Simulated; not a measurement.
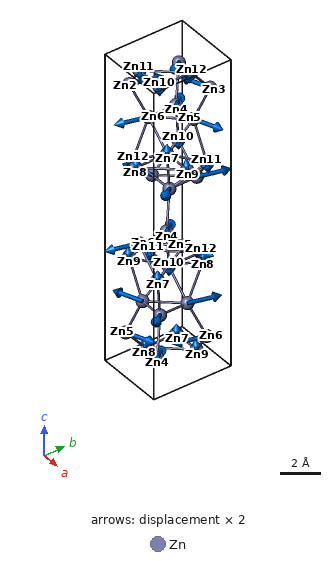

A relaxation of a crystal of Zn (built on the alpha-boron_166 type) (coarse preliminary run). The starting structure is drawn; blue arrows show the displacements (the part carried along by the change of the cell is left out), 2 times their true length.

Style: ball-and-stick. Shown: the conventional cell (3 times the calculation's cell), from a free direction. Lengths and directions refer to the drawn axes.

Case: alpha-boron type (R-3m, No. 166).

Theory: DFT PBE, scalar-relativistic, plane waves, PAW. (plane-wave cutoff 420 eV; k-point mesh 3 × 3 × 3; occupations gaussian; smearing width 0.1 eV; no spin polarisation; cell and atoms relaxed; force threshold 0.04 eV/Å; at most 70 steps)

What did the optimiser do to the structure, and how much energy did it gain?

Answer. The energy falls by 568 meV per atom in 16 accepted moves (20 points after the start). Largest force component: 3.5 eV/Å at the start, 0.0078 eV/Å at the end. Pressure: 28.51 GPa at the start and 0.03 GPa at the end. The line search rejected the trial steps at points 12, 15 of the run, counted from 0. At 2 points the geometry stayed and the basis and grid were re-selected for the new cell (energy shift of 12.0 meV per atom at most each time). The largest moves relative to the cell, 0.96 Å, are those of Zn atoms. The drawn cell changes as follows: a = b 6.402 → 6.596 Å (+3.0 %), c 16.376 → 18.842 Å (+15.1 %); the volume changes by +22.1 %. Some distances before and after: Zn–Zn 2.283 → 4.011 Å, Zn–Zn 4.119 → 2.585 Å, Zn–Zn 2.324 → 2.736 Å, Zn–Zn 2.343 → 2.700 Å. Near contacts open: Zn–Zn (2.28 → 4.01 Å). Among the angles between lasting bonds that change: Zn–Zn–Zn 129.2° → 160.4°, Zn–Zn–Zn 124.0° → 107.0°, Zn–Zn–Zn 107.0° → 99.5°. The space group stays R-3m (No. 166).

The PBE cell relaxation behind this (12 atoms in its input) took 2.7 min on one thread (processor not recorded). The program was a development build.
